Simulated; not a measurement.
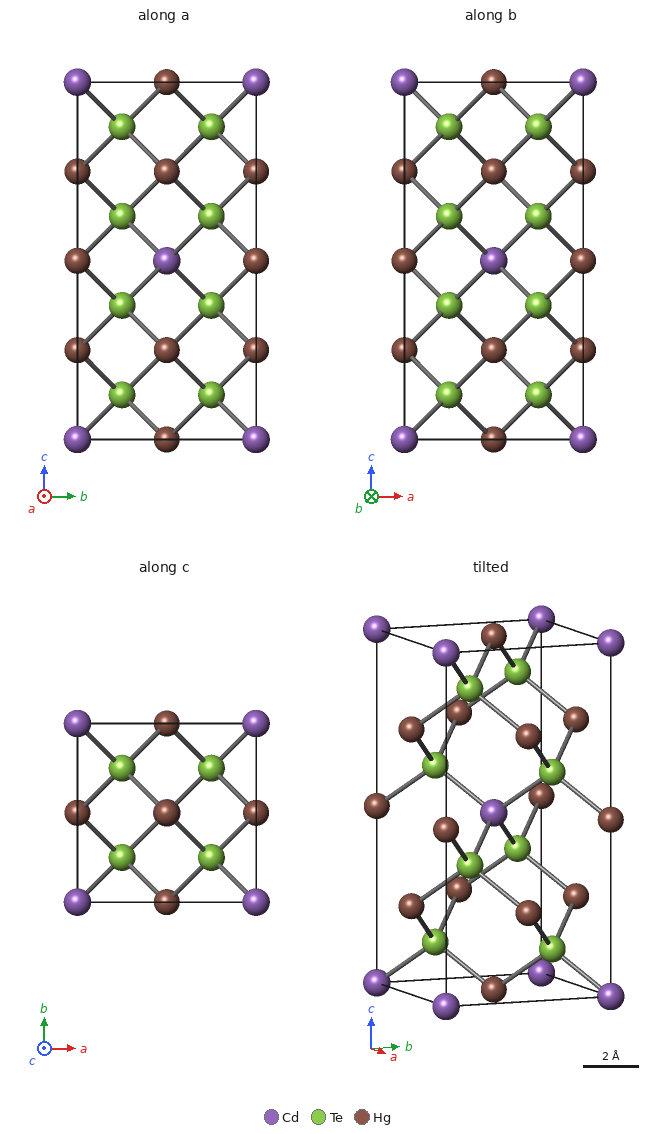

We look at a ball-and-stick model of the crystal along the a axis, along the b axis, along the c axis and slightly off an axis. The lines enclose the conventional unit cell; boundary atoms appear with their images.

Lattice parameters: a = 6.569 Å, b = 6.569 Å, c = 13.141 Å, α = 90.00°, β = 90.00°, γ = 90.00°.

### Set out the cell and atoms as a table of Wyckoff sites.

Space group I-42m (No. 121).
| atom | site | x | y | z |
| --- | --- | --- | --- | --- |
| Cd | 2a | 0.0000 | 0.0000 | 0.0000 |
| Te | 8i | 0.2496 | 0.2496 | 0.1248 |
| Hg | 4d | 0.0000 | 0.5000 | 0.2500 |
| Hg | 2b | 0.5000 | 0.5000 | 0.0000 |

Its origin is a structure type filled with these elements by a generator (whether the compound takes this form wasn't checked). The geometry was optimised with the program, DFT, r2SCAN, plane waves, PAW.

Time and hardware: the r2SCAN relaxation behind this (8 atoms in its input) took 3.1 min (wall time) on 2 threads of AMD EPYC 7R13 (Zen 3), with a peak memory of 1.8 GiB. The host was shared with other jobs. The program was a development build.
